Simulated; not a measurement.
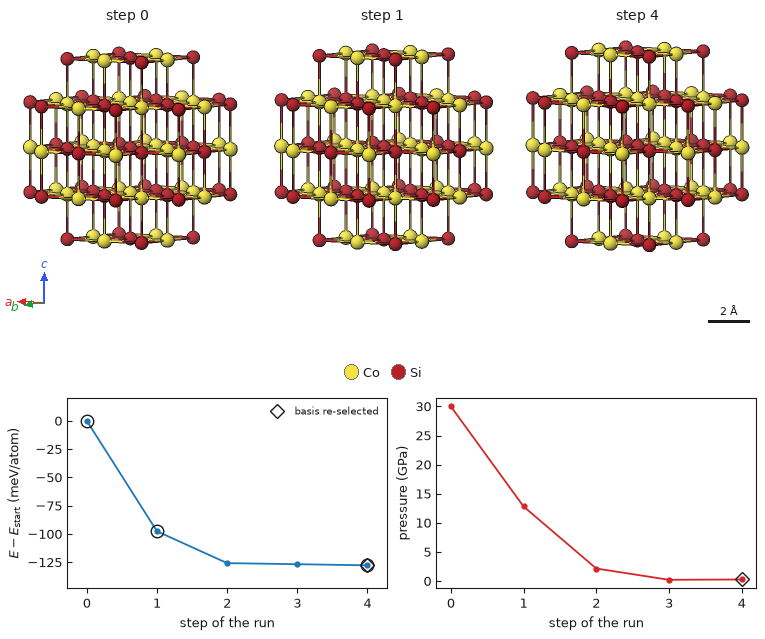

Frames of a relaxation of solid CoSi (built on the rock salt_225 type) (coarse preliminary run), marked on the history of the run. A ball-and-stick model of the conventional cell (4 times the calculation's cell), seen from a free direction. Lengths and directions refer to the drawn axes.

Case: rock salt type (Fm-3m, No. 225).

These are results of DFT r2SCAN, scalar-relativistic, plane waves, PAW, not measurements. Settings: plane-wave cutoff 500 eV; k-point mesh 6 × 6 × 6; occupations gaussian; smearing width 0.1 eV; no spin polarisation; cell and atoms relaxed; force threshold 0.04 eV/Å; at most 70 steps.

What happens along the run?

The atoms keep their places relative to the cell (all moves are under 0.005 Å). The volume changes by +14.0 %, with a = b = c 4.428 → 4.625 Å (+4.5 %). Among the contacts that change: Co–Si 2.214 → 2.312 Å. The space group stays Fm-3m (No. 225). Over 3 accepted moves (4 points after the start) the energy falls by 128 meV per atom. All forces vanish by symmetry, so only the cell relaxes. The pressure goes from 30.00 to 0.27 GPa. The SCF was repeated once at an unchanged geometry on a basis and grid sized afresh for the cell, which shifted the energy by 1.0 meV per atom at most. The run took 12 s on 1 thread of Intel(R) Xeon(R) Platinum 8259CL CPU @ 2.50GHz (Skylake/Cascade Lake) (shared host), peak memory 0.41 GiB. From step 0 to 1: volume +6.9 %, energy −97.6 meV per atom. From step 1 to 4: volume +6.6 %, energy −30.1 meV per atom.
